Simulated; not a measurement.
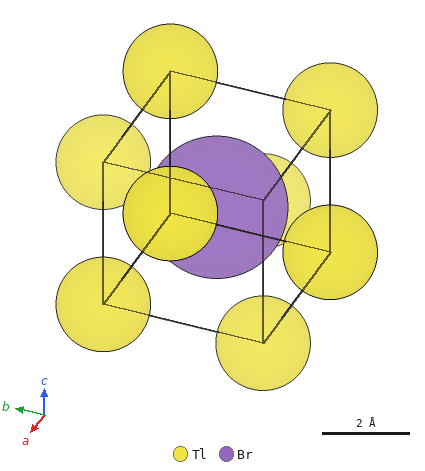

Space-filling model, viewed from a general direction. The parallelepiped is the simulation cell.

Here is the input:
```yaml
crystal:
  lattice:
    - [3.9609516189, 0.0, 0.0]
    - [0.0, 3.9949083398, 0.0]
    - [0.0, 0.0, 3.9949083398]
  atoms:
    - { symbol: Tl, position: [0.0, 0.0, 0.0] }
    - { symbol: Br, position: [0.5, 0.5, 0.5] }
kpoints:
  mp_grid: { grid: [6, 6, 6] }
  band_path:
    path: [[0.0, 0.0, 0.0], [0.0, 0.5, 0.0], [0.5, 0.5, 0.0], [0.5, 0.5, 0.5]]
    npoints: 1
hamiltonian:
  xc: pbe
scf:
  occupations: { method: fermi_dirac, width: 0.02 }
  n_extra_bands: 4
output:
  forces: true
  stress: true
  eigenvalues: true
```
Run as:
```sh
dft run input.yaml --threads 4 --pin off --max-ram 3686MiB --backend cpu --events-out ev --progress --plain --runs-dir out
```

Electronic-structure method: DFT, PBE, plane waves, PAW. Parameters: a kinetic-energy cutoff of 420 eV, k-points on a 6×6×6 grid, Fermi-Dirac smearing of 0.02 eV, no spin polarisation.

### Is the electronic structure metallic or gapped?

A semiconductor at this level, with a gap of 1.82 eV, indirect; the smallest direct gap is 1.84 eV.

### What is the computed pressure?

The computed pressure is 1.2 GPa (compressed: it would expand).

Its origin is a structure type filled with these elements by a generator (whether the compound takes this form wasn't checked). The cell was then strained or its atoms displaced on purpose. It was run through an electronic-structure code as a DFT input.

Cost: the PBE single point behind this (2 atoms in its input) needed 4.5 s (wall time) on 4 threads (processor not recorded). The program was a development build.
